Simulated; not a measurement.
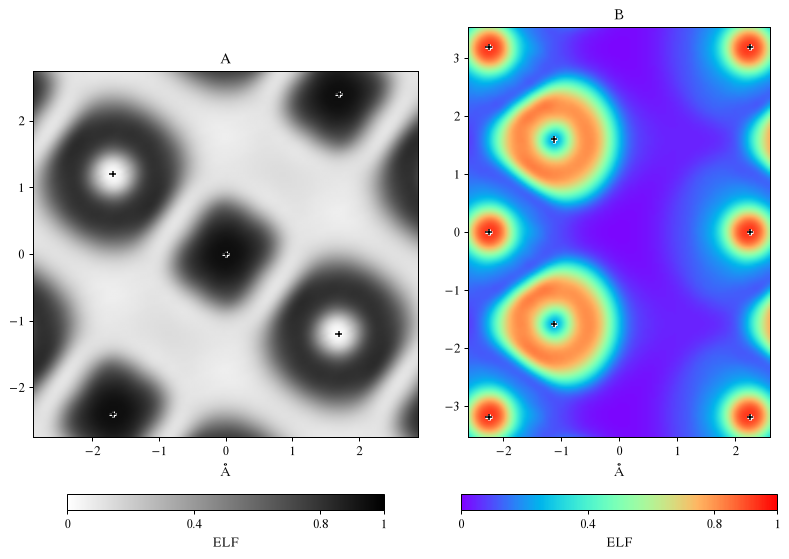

The ELF of 2 systems, each on a plane through atoms (crosses mark nuclei in the plane).

All numbers below come from an electronic-structure code, DFT, PAW plane waves, PBE+U.

System 1: CuO, the (011) plane of the conventional cell. Space group F-43m; built by placing these elements on a known structure type; computed pressure about 5 GPa in this cell; Hubbard U of 5.03 eV on Cu d only; site moments Cu: +0.4 μB (×4); O: +0.4 μB (×4) in one cell of 8 atoms (parallel moments (a ferromagnetic arrangement) in this solution); spin-polarised.

System 2: CrN, the (101̄) plane of the calculation cell. Space group Fm-3m; built by placing these elements on a known structure type; computed pressure about 20 GPa in this cell; Hubbard U of 5.9 eV on Cr d only; site moments Cr: +2.6 μB and −2.6 μB in one cell of 4 atoms (antiferromagnetic in this solution, which needn't be the ground state, with some nearest magnetic neighbours parallel and some opposed); spin-polarised.

```
Cr N
1.0
     4.15047    2.07523    2.07523
     2.07523    4.15047    2.07523
     2.07523    2.07523    4.15047
Cr N
2 2
Direct
  0.00000 0.00000 0.00000
  0.50000 0.50000 0.50000
  0.25000 0.25000 0.25000
  0.75000 0.75000 0.75000
```

### Which map belongs to which system?

Panel A is system 2, CrN: the plane holds Cr and N. Cr–N (2.08 Å): the ELF peaks at about 0.85 in the valence shell of N, 0.7 Å from its nucleus, and is about 0.25 at the midpoint (no shared electron pair shows on this line). Panel B is system 1, CuO: the plane holds Cu and O. Cu–O (1.95 Å): the ELF peaks at about 0.85 in the valence shell of O, 0.6 Å from its nucleus, and is about 0.20 at the midpoint: no localised pair shows between them.

Run times: of two timed runs behind this (inputs of 2 to 4 atoms), the shorter took 23 s of wall time and the longer 34 s, on one thread (processor not recorded). The program was a development build.
